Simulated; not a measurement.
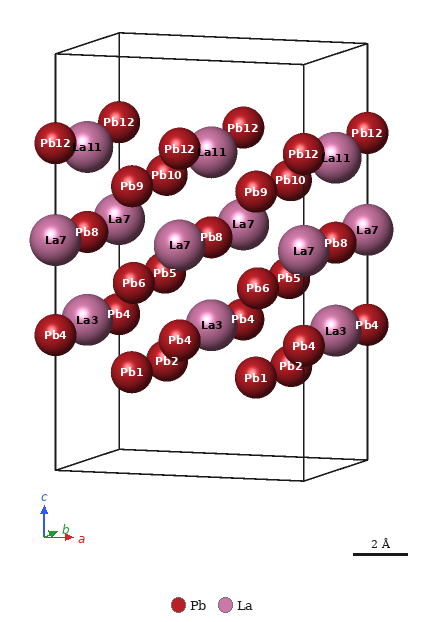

The input geometry (spheres-only view of the 2 × 1 repeat of the cell, with the vacuum cut short, seen slightly off an axis; atoms are numbered from 1 in the order of the input). An atom can appear more than once, as a periodic image.

LaPb$_{3}$: band-structure calculation (part 1 of 2)

System: LaPb$_{3}$ (slab, 12 atoms in the cell).
Method: DFT r2SCAN, scalar-relativistic, plane waves, PAW, no spin polarisation.

It belongs to a series of runs on one base structure; here: bands of the relaxed slab. Figures and captions count atoms from 1; the log counts them from 0 in places.

### Input file
```yaml
crystal:
  lattice:
    - [4.9485070518, 0.0, 0.0]
    - [0.0, 6.9982457861, 0.0]
    - [0.0, 0.0, 23.7478072327]
  atoms:
    - { symbol: Pb, position: [0.5, 0.222698635, 0.3217758387] }
    - { symbol: Pb, position: [0.5, 0.777301365, 0.3217758387] }
    - { symbol: La, position: [0.0, 0.5, 0.3915220329] }
    - { symbol: Pb, position: [0.0, 0.0, 0.38400969] }
    - { symbol: Pb, position: [0.5, 0.7453574509, 0.4626069187] }
    - { symbol: Pb, position: [0.5, 0.2546425491, 0.4626069187] }
    - { symbol: La, position: [0.0, 0.0, 0.5349520991] }
    - { symbol: Pb, position: [0.0, 0.5, 0.5311981043] }
    - { symbol: Pb, position: [0.5, 0.2281403733, 0.6171678385] }
    - { symbol: Pb, position: [0.5, 0.7718596267, 0.6171678385] }
    - { symbol: La, position: [0.0, 0.5, 0.6662627861] }
    - { symbol: Pb, position: [0.0, 0.0, 0.688954096] }
basis:
  ecutwfc: 500
kpoints:
  mp_grid: { grid: [7, 5, 1] }
  band_path:
    path: [[0.5, 0, 0], [0, 0, 0], [0, 0.5, 0], [0.5, 0.5, 0], [0, 0, 0]]
    npoints: 12
hamiltonian:
  xc: r2scan
scf:
  occupations: { method: gaussian, width: 0.1 }
  n_extra_bands: 45
output:
  forces: true
  eigenvalues: true
  hubbard: { sites: [{ species: La, l: f }] }
  populations: true
  fatbands: true
  write_density: true
  write_potential: true
  elf: true
  volumetric_format: npy
efield:
  axis: 3
  dipole_correction: true
  ramp_width: 0.04
```

Launch command:
```bash
dft run input.yaml --threads 4 --pin off --max-ram 10240MiB --backend cpu --events-out ev --progress --plain --runs-dir out
```

### What the program printed
```
La: projections on atomic orbitals take those of the free atom [Kr 4d10] 4f0 5s2 5p6 5d1 6s2, of charge +0.00 (hamiltonian.pseudopotentials.projection_atoms); the dataset's partial waves leave at most 1.9e-5 of an orbital's norm unspanned inside its sphere
scf.n_extra_bands = 45 over 80 filled bands (N_el = 159.0): the run solves 125 bands
Engine: dft, aarch64-unknown-linux-gnu
Pseudopotentials: kind: paw
Pseudopotential: Pb, paw, valence charge 14, recommended cutoff 500 eV (meta_gga), Pb.paw
Pseudopotential: La, paw, valence charge 11, recommended cutoff 500 eV (meta_gga), La.paw
Functional definition: r2SCAN
  parameter k0 = 0.174
  parameter k1 = 0.065
  parameter a1 = 4.9479
  exchange = r2scan_x(k0 = k0, k1 = k1, a1 = a1)
  correlation = r2scan_c
Crystal: 12 atoms, lattice volume = 822.407 Å³
Basis set: ecut = 500 eV, 20813 PW (Γ), exchange–correlation on 160×216×720 points (64 copies of the dense FFT grid, shifted against one another)
Bands: 125, of which v1, the nominal top of the filled ones, is band 80 counted from 1 (79 counted from 0)
Symmetry: 4 space group operations
Space group: Pmm2 (ITA 25), of the structure as read, at distance tolerance 9.4e-5 Å
k-points: 12 of 35
Non-local potential: Pb, projectors of the file, l = 0: 2, l = 1: 2, l = 2: 2, l = 3: 2
Non-local potential: La, projectors of the file, l = 0: 3, l = 1: 2, l = 2: 2, l = 3: 3
PAW form: soft (Blöchl's): semilocal exchange-correlation on the pseudo side does not see the compensation charge
PAW frozen core: Pb, regenerated for the run's functional (the file was generated under x = pbe(κ = 0.804, μ = 0.2195149727645171), c = pbe(β = 0.06672455060314922))
PAW frozen core: La, regenerated for the run's functional (the file was generated under x = pbe(κ = 0.804, μ = 0.2195149727645171), c = pbe(β = 0.06672455060314922))
PAW one-centre angular grid: Pb, 590 points (default); XC on 160 Gauss nodes
PAW one-centre angular grid: La, 974 points (default); XC on 160 Gauss nodes
Initial density: superposition of atomic densities (neutral atoms: chi_scale 0, normalization atom), corrected by the library's trained network
Initial wavefunctions: pseudopotential atomic-orbital guess
Functional: x = r2scan, c = r2scan; τ floored in thin density (d = 2e-4 eV/Å³)
SCF iter   1: F=—  HF=-126085.559545 eV  |F-HF|=—  |Δ(HF+E_count)|=         —  Δρ=6.45e-3  dr2=8.32e-1  dr2_τ=4.18e-2  ethr=1.77e-3  p=0.116 e·Å  D=2.56e-2 V/Å  ΔV_dip=-0.61 eV  dr2_dipole=7.59e-2  V_vac-E_F(+/−)=3.12/3.73 eV  ⟨swp⟩=7.9  Hψ=7391  notcnv=0  defer=27
efield: sawtooth ramp at fractional position 0.9854 (placed from the atoms, in the widest stretch of the axis that holds none; the zero of the levels goes with the place), width 0.0400; the density the first Hamiltonian is built on has a dipole p = 0.116 e·Å; the dipole correction subtracts the counter field D = 2.56e-2 V/Å, which shifts the + side's vacuum level by -0.61 eV against the − side's; the planar-averaged density in the ramp window peaks in size at 2.8e-5 e/Å³
preconditioner: auto → LDOS  [metal: Δε(μ)=0.054 eV  Ē_g=16.378 eV  σ=0.100 eV  W_gap=0.29  n_scr=128 (ndim 8)  ℏωp=16.0 eV  f_vac=0.499  D(μ)=6.97/eV (n_scr^D=22)  β→1.0]
SCF iter   2: F=—  HF=-126085.655432 eV  |F-HF|=—  |Δ(HF+E_count)|=   9.59e-2  Δρ=3.25e-3  dr2=8.03e-2  dr2_τ=7.61e-3  ethr=5.23e-4  p=0.129 e·Å  D=2.85e-2 V/Å  ΔV_dip=-0.68 eV  dr2_dipole=1.54e-4  V_vac-E_F(+/−)=3.15/3.83 eV  ⟨swp⟩=3.0  Hψ=2807  notcnv=0  defer=468
SCF iter   3: F=—  HF=-126085.644242 eV  |F-HF|=—  |Δ(HF+E_count)|=   1.12e-2  Δρ=1.01e-3  dr2=1.91e-2  dr2_τ=2.19e-4  ethr=5.05e-5  p=0.132 e·Å  D=2.90e-2 V/Å  ΔV_dip=-0.69 eV  dr2_dipole=3.13e-4  V_vac-E_F(+/−)=3.15/3.84 eV  ⟨swp⟩=3.2  Hψ=2248  notcnv=0  defer=464
SCF iter   4: F=—  HF=-126085.642579 eV  |F-HF|=—  |Δ(HF+E_count)|=   1.66e-3  Δρ=2.69e-4  dr2=1.70e-3  dr2_τ=3.39e-5  ethr=1.20e-5  p=0.128 e·Å  D=2.82e-2 V/Å  ΔV_dip=-0.67 eV  dr2_dipole=4.83e-4  V_vac-E_F(+/−)=3.18/3.85 eV  ⟨swp⟩=2.2  Hψ=2149  notcnv=0  defer=464
SCF iter   5: F=—  HF=-126085.642729 eV  |F-HF|=—  |Δ(HF+E_count)|=   1.51e-4  Δρ=8.21e-5  dr2=1.05e-4  dr2_τ=5.41e-6  ethr=1.07e-6  p=0.128 e·Å  D=2.82e-2 V/Å  ΔV_dip=-0.67 eV  dr2_dipole=2.15e-6  V_vac-E_F(+/−)=3.19/3.85 eV  ⟨swp⟩=2.1  Hψ=2219  notcnv=0  defer=458
SCF iter   6: F=—  HF=-126085.642758 eV  |F-HF|=—  |Δ(HF+E_count)|=   2.90e-5  Δρ=3.16e-5  dr2=1.55e-5  dr2_τ=7.19e-7  ethr=6.61e-8  p=0.127 e·Å  D=2.80e-2 V/Å  ΔV_dip=-0.66 eV  dr2_dipole=3.49e-7  V_vac-E_F(+/−)=3.19/3.85 eV  ⟨swp⟩=2.0  Hψ=2004  notcnv=0  defer=458
SCF iter   7: F=—  HF=-126085.642791 eV  |F-HF|=—  |Δ(HF+E_count)|=   3.24e-5  Δρ=1.01e-5  dr2=2.30e-6  dr2_τ=4.91e-8  ethr=9.76e-9  p=0.127 e·Å  D=2.79e-2 V/Å  ΔV_dip=-0.66 eV  dr2_dipole=1.36e-7  V_vac-E_F(+/−)=3.19/3.85 eV  ⟨swp⟩=2.0  Hψ=2196  notcnv=0  defer=458
SCF iter   8: F=—  HF=-126085.642791 eV  |F-HF|=—  |Δ(HF+E_count)|=   5.87e-7  Δρ=3.40e-6  dr2=2.25e-7  dr2_τ=8.75e-9  ethr=1.44e-9  p=0.127 e·Å  D=2.79e-2 V/Å  ΔV_dip=-0.66 eV  dr2_dipole=7.24e-8  V_vac-E_F(+/−)=3.19/3.85 eV  ⟨swp⟩=2.0  Hψ=2008  notcnv=0  defer=458
SCF iter   9: F=-126085.642791 eV  HF=-126085.642791 eV  |F-HF|=1.48e-8  |Δ(HF+E_count)|=   5.64e-8  Δρ=1.13e-6  dr2=2.81e-8  dr2_τ=6.93e-10  ethr=6.29e-11  p=0.127 e·Å  D=2.79e-2 V/Å  ΔV_dip=-0.66 eV  dr2_dipole=1.07e-8  V_vac-E_F(+/−)=3.19/3.85 eV  ⟨swp⟩=19.5  Hψ=14865  notcnv=0
SCF 1 converged in 9 iterations: F = -126085.642791 eV  dr2 = 2.81e-8
  greatest PAW one-centre occupation: 0.976 electrons in one spin orbital (limit 2), on the Pb atom at site 11 (counted from 0), in its partial waves of l = 2
```

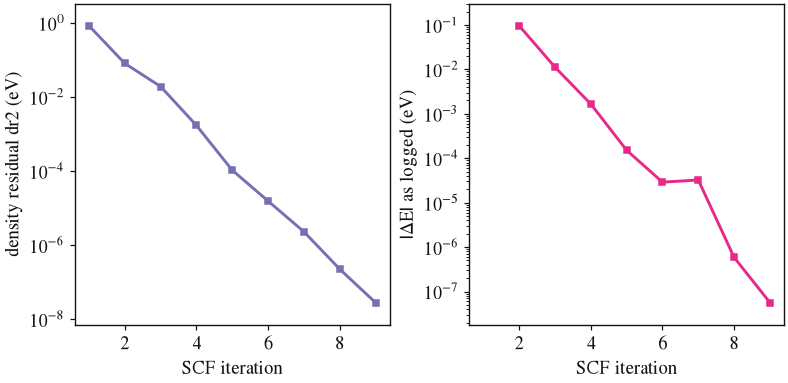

Convergence of the self-consistent field: density residual dr2 and size of the energy change against the SCF iteration. The residual falls at every step.

```
NSCF: frozen V_eff on 49 k-points
efield: sawtooth ramp at fractional position 0.9854 (kept from the solve that this one continues, or follows in the run), width 0.0400; the density the first Hamiltonian is built on has a dipole p = 0.127 e·Å; the dipole correction subtracts the counter field D = 2.79e-2 V/Å, which shifts the + side's vacuum level by -0.66 eV against the − side's; the planar-averaged density in the ramp window peaks in size at 7.4e-7 e/Å³
WARN: The output density's exchange-correlation potential varies sharply where the density is thin. Do not read a vacuum level from v_tot or v_xc, or from such a field of the output density. On a cell that repeats whose density bears no net charge and no dipole along the vacuum's axis use v_es (v_loc + v_h of the components); under efield.dipole_correction with no amplitude use v_es + v_field, which holds any external_charges[].barrier, or the levels of the report's work_function block, which leave it out; under a non-zero efield.amplitude the vacuum is tilted and has no level; on a cell that repeats and bears such a dipole with no correction it is tilted too, and efield.dipole_correction with no amplitude gives each side of its ramp a level where efield: is served; in a cell that repeats whose density bears a net charge (total_charge, or a fill off its count) it is curved and has none; of a slab under crystal.periodic whose density bears no net charge use v_es, which has a level on each side, short of where the two are joined; of another it falls or rises all the way out and has none; of a slab beside external_charges read slab_vacuum_level instead, which it has where they leave it neutral. The grid or the basis barely resolves most such structure, and the values can differ between equally converged runs; as a rule a tighter scf.convergence.dr2_threshold does not remove it. Where the density itself ripples (under the LDA too) a higher basis.ecutwfc lessens it. The files hold the spikes' plane waves up to the density's cutoff. Files: v_tot_of_output_density and the like, and their columns of v_z.tsv (output.write_potential); v_xc_of_output_density and the like, and their columns of v_comp_z.tsv (output.write_potential_components). Measured: with its Gaussian average of σ = 0.25 Å subtracted twice, the exchange-correlation potential is over 0.1 eV at 7991 of the grid points where the equally averaged density (valence and model cores) is under 1e-3 e/Å³, and 1.21 eV at the most among them, at an averaged density of 5.1e-8 e/Å³. The input density's (outcome.potential() and, of a run that writes arrays, v_tot and v_xc) is over 0.1 eV, so measured, at 1212 points of its own thin density, 0.430 eV at the most. See output.write_potential in the manual, Limitations
SCF converged after 9 iterations
Free energy (F): -126085.642791 eV
Harris-Foulkes:  -126085.642791 eV  (|F-HF|=1.48e-8)
Internal energy: -126085.607618 eV  (E = F + TS)
E sigma→0 (E₀):  -126085.625205 eV
Entropy (-TS):   -0.035173 eV (-2.931 meV/atom)
Fermi energy:    3.269890 eV
Dipole field:    D = 0.027786 V/Å  (p = 0.126284 e·Å, saw-weighted, corrected)
Work function:   Φ+ = 3.1922 eV   Φ− = 3.8521 eV
Levels:          The Fermi level and band energies are counted from a zero that moves with the ramp; work functions are not
--- Per-component energies (eV) ---
  E_band       = -1784.836689
  E_kinetic    = 3179.295622
  E_local      = -93866.814342  (includes V_loc(G=0)·N_el)
  E_nonlocal   = 3436.506015
  E_hartree    = 45218.836269
  E_xc         = -2260.586416
  E_vxc        = -1778.093740  (∫ρ·V_xc dr)
  E_paw        = -110238.276910  (= ΣΔE_a)
  E_vpaw       = -3316.343888  (= ΣTr[D̂ρ^β])
  E_aug_tail   = 0.000171  (compensation charges beyond the density's cutoff)
  E_vtau       = 122.190000  (kinetic-family band-sum trace: ∫τ·v_τ [+ j·A + Jᵃ·Aᵃ] dr)
  E_efield     = 0.001754  (sawtooth field / dipole correction)
  E_vefield    = 0.749963  (∫n·V_field dr)
  E_ewald      = 28436.535160
  E_core_change = 8.895059  (= ΣΔE_core)
  E_smearing   = -0.035173  (= −TS)
  E_closure    = 0.000000  (closes the sum)
  Σ components = -126085.642791   (vs F -126085.642791, Δ=0.00e0)
--- Forces (eV/Å), atoms counted from 1 ---
  atom   1  Pb    -0.00000000    -0.00005309    -0.00312741
  atom   2  Pb     0.00000000     0.00005309    -0.00312741
  atom   3  La    -0.00000000     0.00000000    -0.00185296
  atom   4  Pb     0.00000000     0.00000000     0.00308704
  atom   5  Pb    -0.00000000    -0.00334475     0.00351237
  atom   6  Pb     0.00000000     0.00334475     0.00351237
  atom   7  La     0.00000000     0.00000000     0.00187854
  atom   8  Pb    -0.00000000     0.00000000    -0.00608097
  atom   9  Pb    -0.00000000    -0.00374132    -0.00003033
  atom  10  Pb     0.00000000     0.00374132    -0.00003033
  atom  11  La     0.00000000     0.00000000     0.00287466
  atom  12  Pb    -0.00000000     0.00000000    -0.00065334
  max |Σ_I F_I| component: 3.78e-5 eV/Å
--- Band table (eV; the first three rows and the last of 12) ---
```

Time and hardware: the r2SCAN single point behind this (12 atoms in its input) needed 8.3 min (wall time) on 4 threads of Arm Neoverse V1, with a peak memory of 6.6 GiB. The host was shared with other jobs. The program was a development build.
